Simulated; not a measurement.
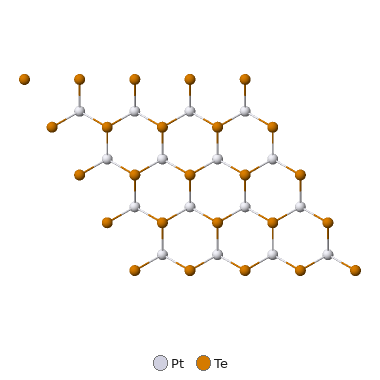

The system is CO on a two-dimensional sheet of Te₂Pt of the 1H type (12 atoms of substrate and one adsorbate in a 2 × 2 cell); the picture shows it without the atoms that are moved over the map. 
- CO (O end down) is moved over the surface cell at a fixed height above a rigid substrate; the origin of the map has the adsorbate above Te5; the height is held at 3.10 Å.
- Places are given modulo a cell vector. The map is drawn in real space over the plane of the surface.
- The scan uses a 6 × 6 grid; 10 points were computed and 26 follow by symmetry.
- Places are given in fractions of the 1 × 1 surface cell.
- Energies: meV, counted from the lowest grid point.
- At a fixed height the lowest place need not be the adsorption site.
- Computed with DFT PBE+D3(BJ), scalar-relativistic, plane waves, PAW. Settings: cutoff 420 eV, k-mesh 6×6×1, gaussian smearing 0.1 eV, no spin polarisation.

Range: position of O13 along the first surface vector from 0.000 to 0.833; position of O13 along the second surface vector from 0.000 to 0.833.

Q: What landscape does the calculation give?

A: The lowest grid point is at a threefold hollow over a second-layer Pt atom, (4/6, 2/6) of the cell vectors. There is a further well near a threefold hollow, (2/6, 4/6) of the cell vectors (7 meV above the lowest at that grid point). The highest grid point, the top site over a surface Te atom, (0/6, 0/6) of the cell vectors, lies 113 meV above the lowest. On the interpolated surface the easiest way out of the lowest well to the well at a threefold hollow, (2/6, 4/6) of the cell vectors passes a barrier of about 13 meV.

| second ↓, first → | 0/6 | 1/6 | 2/6 | 3/6 | 4/6 | 5/6 |
| --- | --- | --- | --- | --- | --- | --- |
| 5/6 | 85 | 48 | 15 | 15 | 48 | 85 |
| 4/6 | 35 | 15 | 7 | 15 | 35 | 46 |
| 3/6 | 12 | 15 | 15 | 12 | 11 | 11 |
| 2/6 | 35 | 48 | 35 | 11 | 0 | 11 |
| 1/6 | 85 | 85 | 46 | 11 | 11 | 46 |
| 0/6 | 113 | 85 | 35 | 12 | 35 | 85 |

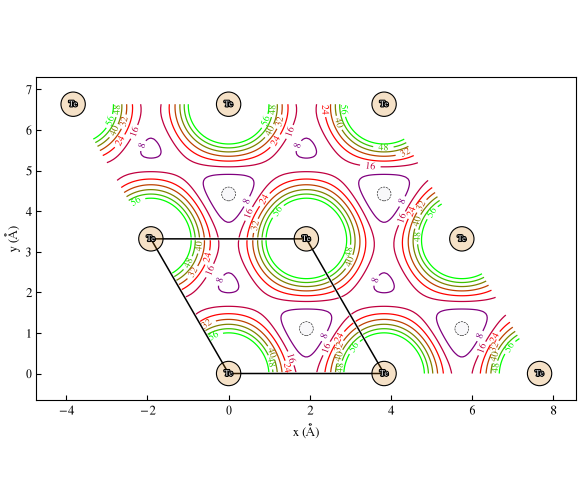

Drawn: contour lines labelled in meV (none above 56), labelled circles for the atoms of the top layer and small ones for the second layer, the outline of one cell of the 2 × 2 shown. Between grid points the surface is interpolated.

Time for the 10 points that were run: 6.3 min on 2 threads of AMD EPYC 9R45 96-Core Processor (Zen 5), on a shared host.

PAW datasets: the set soft_1.
